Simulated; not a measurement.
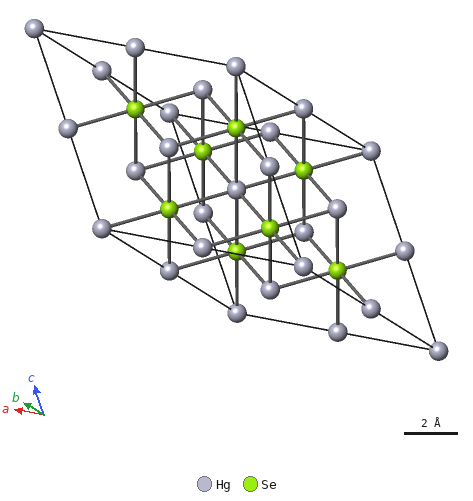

Starting frame of a dynamics run of a 16-atom cell of HgSe (built on the rocksalt type). The picture is a ball-and-stick view of the reduced simulation cell, seen from a free direction. Bonds to atoms that aren't drawn are left out. Lengths and directions refer to the drawn axes.

The calculation used DFT, PBEsol, plane waves, PAW.

Input
```yaml
crystal:
  lattice:
    - [0.0, 5.7386333928, 5.7386333928]
    - [5.7386333928, 0.0, 5.7386333928]
    - [5.7386333928, 5.7386333928, 0.0]
  atoms:
    - { symbol: Hg, position: [0.0, 0.0, 0.0] }
    - { symbol: Se, position: [0.25, 0.25, 0.25] }
    - { symbol: Hg, position: [0.0, 0.0, 0.5] }
    - { symbol: Se, position: [0.25, 0.25, 0.75] }
    - { symbol: Hg, position: [0.0, 0.5, 0.0] }
    - { symbol: Se, position: [0.25, 0.75, 0.25] }
    - { symbol: Hg, position: [0.0, 0.5, 0.5] }
    - { symbol: Se, position: [0.25, 0.75, 0.75] }
    - { symbol: Hg, position: [0.5, 0.0, 0.0] }
    - { symbol: Se, position: [0.75, 0.25, 0.25] }
    - { symbol: Hg, position: [0.5, 0.0, 0.5] }
    - { symbol: Se, position: [0.75, 0.25, 0.75] }
    - { symbol: Hg, position: [0.5, 0.5, 0.0] }
    - { symbol: Se, position: [0.75, 0.75, 0.25] }
    - { symbol: Hg, position: [0.5, 0.5, 0.5] }
    - { symbol: Se, position: [0.75, 0.75, 0.75] }
kpoints:
  mp_grid: { grid: [2, 2, 2] }
hamiltonian:
  xc: pbesol
scf:
  occupations: { method: fermi_dirac, width: 0.02 }
md:
  ensemble: nvt_nose_hoover
  temperature: 200
  timestep: 2.0
  n_steps: 20
  initial_velocities: maxwell_boltzmann
  seed: 6886
```

Run as
```bash
dft run input.yaml --threads 4 --pin off --max-ram 3686MiB --backend cpu --events-out ev --progress --plain --runs-dir out
```

### Predict how the run goes.

Over the second half the temperature averages 172 K (spread ±9 K). The potential energy in the second half lies on average 3.4 meV per atom above the first frame. Root-mean-square distances from the starting positions over the second half, with the common drift of all atoms taken out: Se 0.06 Å, Hg 0.05 Å. The run lasts only 40 fs, too short to tell vibration from diffusion.

Along the run:

```
time (fs)  potential energy (meV/atom)  T (K)
      0.0                          0.0    200
      4.0                          0.1    199
      8.0                          0.3    198
     12.0                          0.6    195
     16.0                          1.1    191
     20.0                          1.6    187
     24.0                          2.3    181
     28.0                          3.0    176
     32.0                          3.7    170
     36.0                          4.5    164
     40.0                          5.3    158
```

The paths of the atoms, magnified 5 times:

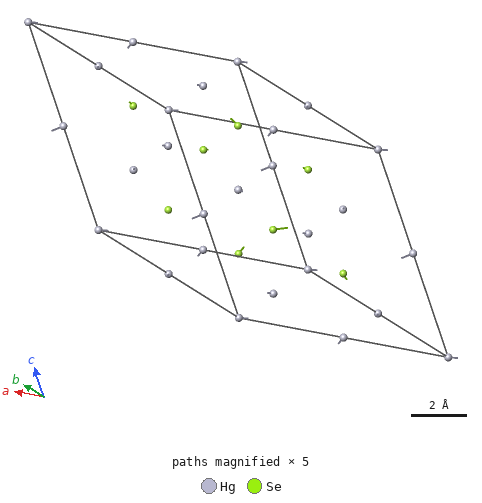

Run time: the PBEsol dynamics run behind this (16 atoms in its input) needed 3.7 min of wall time on 4 threads of Arm Neoverse N1, with a peak memory of 1.9 GiB. The host was shared, so the time is rough. The program was a development build.
